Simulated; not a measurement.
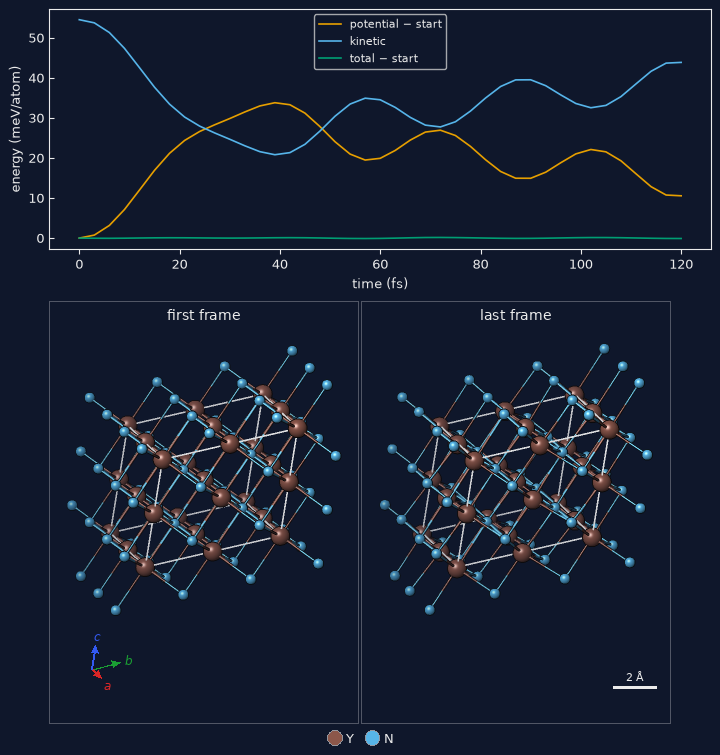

Molecular dynamics of a 16-atom cell of YN (built on the rocksalt type), 120 fs long. Style: ball-and-stick. Shown: the reduced simulation cell, slightly off an axis. Bonds to atoms that aren't drawn are left out. Lengths and directions refer to the drawn axes.

Theory: DFT, PBEsol, plane waves, PAW. Settings: plane-wave cutoff 420 eV; k-point mesh 2 × 2 × 2; Fermi-Dirac smearing 0.039 eV; constant energy (NVE); velocities drawn for 450 K; time step 3 fs.

Input file:
```yaml
crystal:
  lattice:
    - [0.0, 4.8960962849, 4.8960962849]
    - [4.8960962849, 0.0, 4.8960962849]
    - [4.8960962849, 4.8960962849, 0.0]
  atoms:
    - { symbol: "Y", position: [0.0, 0.0, 0.0] }
    - { symbol: "N", position: [0.25, 0.25, 0.25] }
    - { symbol: "Y", position: [0.0, 0.0, 0.5] }
    - { symbol: "N", position: [0.25, 0.25, 0.75] }
    - { symbol: "Y", position: [0.0, 0.5, 0.0] }
    - { symbol: "N", position: [0.25, 0.75, 0.25] }
    - { symbol: "Y", position: [0.0, 0.5, 0.5] }
    - { symbol: "N", position: [0.25, 0.75, 0.75] }
    - { symbol: "Y", position: [0.5, 0.0, 0.0] }
    - { symbol: "N", position: [0.75, 0.25, 0.25] }
    - { symbol: "Y", position: [0.5, 0.0, 0.5] }
    - { symbol: "N", position: [0.75, 0.25, 0.75] }
    - { symbol: "Y", position: [0.5, 0.5, 0.0] }
    - { symbol: "N", position: [0.75, 0.75, 0.25] }
    - { symbol: "Y", position: [0.5, 0.5, 0.5] }
    - { symbol: "N", position: [0.75, 0.75, 0.75] }
kpoints:
  mp_grid: { grid: [2, 2, 2] }
hamiltonian:
  xc: pbesol
scf:
  occupations: { method: fermi_dirac, width: 0.039 }
md:
  ensemble: nve
  temperature: 450
  timestep: 3.0
  n_steps: 40
  initial_velocities: maxwell_boltzmann
  seed: 2190
```

Command:
```bash
dft run input.yaml --threads 4 --pin off --max-ram 3686MiB --backend cpu --events-out ev --progress --plain --runs-dir out
```

Is this trajectory numerically sound?

The total energy stays between −0.11 and 0.16 meV per atom of its start. A straight-line fit has a slope that amounts to −0.0024 meV per atom over 120 fs (under 0.1 % of the mean kinetic energy), its mean offset in the second half is under 0.1 %, and the ripple about the line is 0.9 % of the kinetic energy's fluctuation. With a drift under 2 % and a ripple under 7 %, the integration is accurate. Over the second half the temperature averages 292 K (spread ±38 K). The first frame carries almost no forces, so kinetic energy first flows into potential energy: the temperature drops from 450 to 172 K within 39 fs, and without a thermostat its mean stays below the start. The potential energy in the second half lies on average 19.2 meV per atom above the first frame.

The PBEsol dynamics run behind this (16 atoms in its input) took 1.8 min of wall time on 4 threads of Arm Neoverse N1, with a peak memory of 0.83 GiB. The host was shared with other jobs. The program was a development build.
